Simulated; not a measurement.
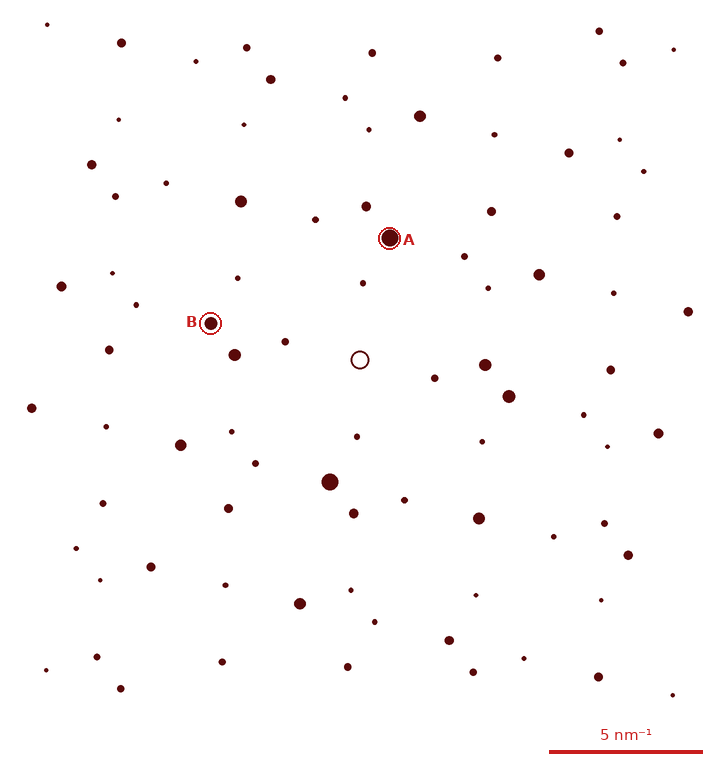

The pattern is a kinematic simulation for 200 kV electrons (no multiple scattering; isotropic B = 0.3 Å²). Two individuals of a reflection twin are superposed (a geometric construction: whether this twin forms is not tested; the second individual is smaller and so fainter). Crystal: Rb2O, space group Fm-3m (No. 225), a = 6.869 Å, zone axis [211]. Structure: the geometry relaxed with the program, DFT, PAW plane waves, pbe; the starting structure was generated, so it need not be a known form of this composition.

In the first individual spot A is 0 -2 2 and spot B is 2 -2 -2.

> Find the twin plane.

(1-20). The spot positions of the combined pattern are mirror-symmetric about the row through 2 -4 0 (d = 1.536 Å), which both individuals share, while a single individual has only symmetry 2mm without that mirror line. Friedel's law adds the mirror line at right angles, so a twin on (21-5) would give the same picture; the more widely spaced plane was used.

> Which other reflections coincide?

Off the common row, 1 3 -5, 3 -1 -5 and their kin fall on spots of the second individual; about 20 % of the first individual's visible spots are shared.

The run behind this (3 atoms in its input) took 11 s of wall time on 2 threads of Arm Neoverse V1. Command: `dft run input.yaml --threads 2 --pin off --max-ram 3584MiB --backend cpu --events-out ev --progress --plain --runs-dir out`. The host was shared, so the time is rough. The program was a development build.
